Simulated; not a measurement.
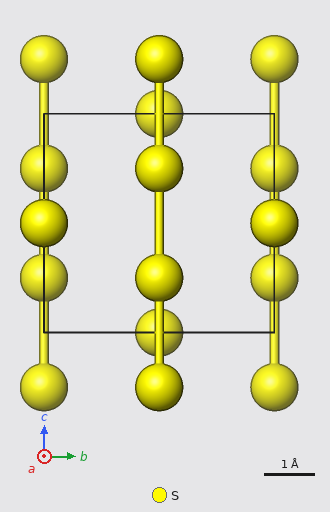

Starting structure of crystalline S (a generated structure, set up in I4/mmm) (coarse preliminary run). Style: ball-and-stick. Shown: the conventional cell (2 times the calculation's cell), along the a axis. Lengths and directions refer to the drawn axes.

Theory: DFT PBE, scalar-relativistic, plane waves, PAW.

The input:
```yaml
crystal:
  lattice:
    - [-2.35072406, 2.35072406, 2.23109366]
    - [2.35072406, -2.35072406, 2.23109366]
    - [2.35072406, 2.35072406, -2.23109366]
  atoms:
    - { symbol: S, position: [0.75, 0.25, 0.5] }
    - { symbol: S, position: [0.25, 0.75, 0.5] }
    - { symbol: S, position: [0.5, 0.5, 0.0] }
basis:
  ecutwfc: 420
kpoints:
  mp_grid: { grid: [6, 6, 6] }
hamiltonian:
  xc: pbe
scf:
  occupations: { method: gaussian, width: 0.1 }
  lower_state_search: "off"
output:
  forces: true
  stress: true
  eigenvalues: true
relax:
  adjacent_minimum: "off"
  f_tol: 0.04
  max_steps: 70
  cell: { stress_tol: 0.4 }
```

Launched with:
```bash
dft run input.yaml --threads 1 --pin off --max-ram 2560MiB --backend cpu --events-out ev --progress --plain --runs-dir out
```

> Where does the relaxation end?

After 3 accepted moves (4 points after the start) the energy has fallen by 82.0 meV per atom. All forces vanish by symmetry, so only the cell relaxes. Pressure: 11.97 GPa at the start and 0.04 GPa at the end. The SCF was repeated once at an unchanged geometry on a basis and grid sized afresh for the cell, which shifted the energy by 0.3 meV per atom at most. No atom moves by more than 0.005 Å relative to the cell. Cell: a = b 4.701 → 4.939 Å (+5.0 %), c 4.462 → 4.650 Å (+4.2 %). Volume +15.0 %. Near-neighbour distances that change, for instance: S1–S2 2.231 → 2.325 Å. The space group stays I4/mmm (No. 139).

Step by step:

```json
{"step": "0", "E − E(0), meV/atom": "0.00", "pressure, GPa": "11.97", "volume, Å³/atom": "16.438", "note": ""}
{"step": "1", "E − E(0), meV/atom": "-70.34", "pressure, GPa": "3.87", "volume, Å³/atom": "18.009", "note": ""}
{"step": "2", "E − E(0), meV/atom": "-81.26", "pressure, GPa": "0.64", "volume, Å³/atom": "18.772", "note": ""}
{"step": "3", "E − E(0), meV/atom": "-81.79", "pressure, GPa": "0.02", "volume, Å³/atom": "18.904", "note": ""}
{"step": "4", "E − E(0), meV/atom": "-82.04", "pressure, GPa": "0.04", "volume, Å³/atom": "18.904", "note": "same geometry, new basis"}
```

The structure at the end:

```
CELL_PARAMETERS angstrom
-2.46935 2.46935 2.32516
2.46935 -2.46935 2.32516
2.46935 2.46935 -2.32516
ATOMIC_POSITIONS crystal
S 0.75000 0.25000 0.50000
S 0.25000 0.75000 0.50000
S 0.50000 0.50000 0.00000
```

The end point in the same view:

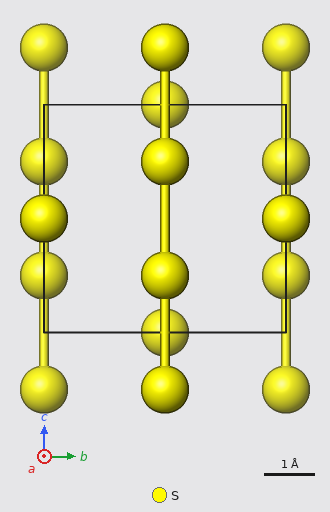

Limits of the set-up: without a dispersion correction the spacing of layers or molecules that only dispersion holds together is unreliable.

Time and hardware: the PBE cell relaxation behind this (3 atoms in its input) needed 12 s of wall time on one thread of Arm Neoverse N1, with a peak memory of 0.3 GiB. The host was shared, and the program was a development build.
